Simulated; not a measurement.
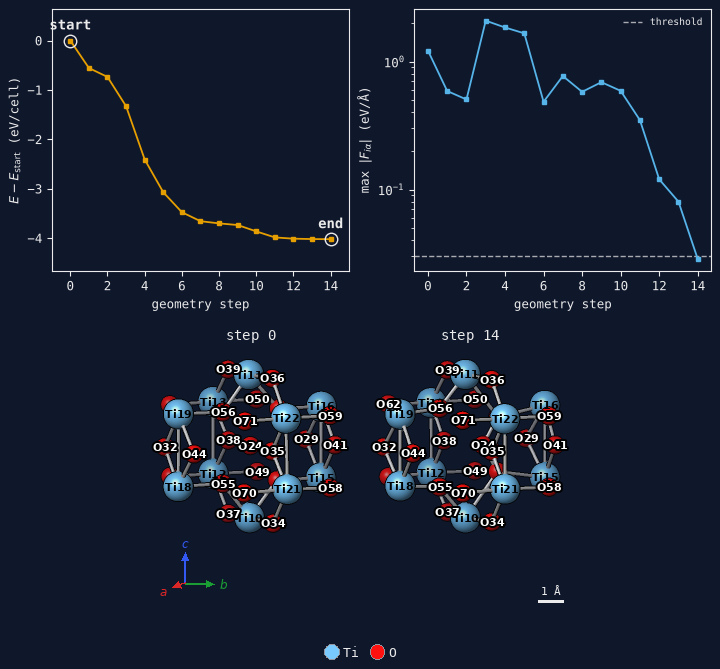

First and last geometry of a relaxation of a defect cell of composition Ti₂₃O₄₉, with the history of the run. The picture is a ball-and-stick view of the atoms within 4.2 Å of the atom that moves most (axes of the cell of the calculation (origin shifted)), seen slightly off an axis.

The calculation used DFT, PBEsol, PAW, plane waves. Settings: plane-wave cutoff 420 eV; k-point mesh 1 × 1 × 1; mesh shifted by (0.25, 0.25, 0.25); no spin polarisation; atoms relaxed in a fixed cell; force threshold 0.03 eV/Å; at most 80 steps.

### Did the run converge, and what did it change?

It converged. The largest move is that of an O atom, 0.62 Å along [−1 1 0]. Largest moves by element: O 0.62 Å, Ti 0.27 Å. The lattice vectors keep their values. Near-neighbour distances that change, for instance: O–O 1.939 → 1.310 Å, O–Ti 1.957 → 2.340 Å, O–Ti 1.984 → 2.345 Å, O–Ti 1.961 → 2.188 Å. New near contacts form, among them: O–O (1.93 → 1.31 Å), O–O (1.94 → 1.31 Å). Bond angles that change, for instance: Ti–O–Ti 132.9° → 120.1°, Ti–O–Ti 130.4° → 119.9°, Ti–O–Ti 96.2° → 104.1°. After 14 geometry steps the energy has fallen by 4.023 eV per cell of the calculation. Largest force component: 1.2 eV/Å at the start, 0.029 eV/Å at the end.

Cost: the PBEsol relaxation behind this (72 atoms in its input) took 9.9 s of wall time on one NVIDIA GB200 GPU, with 8 threads of Arm Neoverse V2. Launch command: `dft run in.yaml --threads 8 --pin off --max-ram 118750MiB --runs-dir r --events-out ev --progress --plain --backend cuda --devices 0, --max-vram 170GiB`. The host was shared, and the program was a development build.
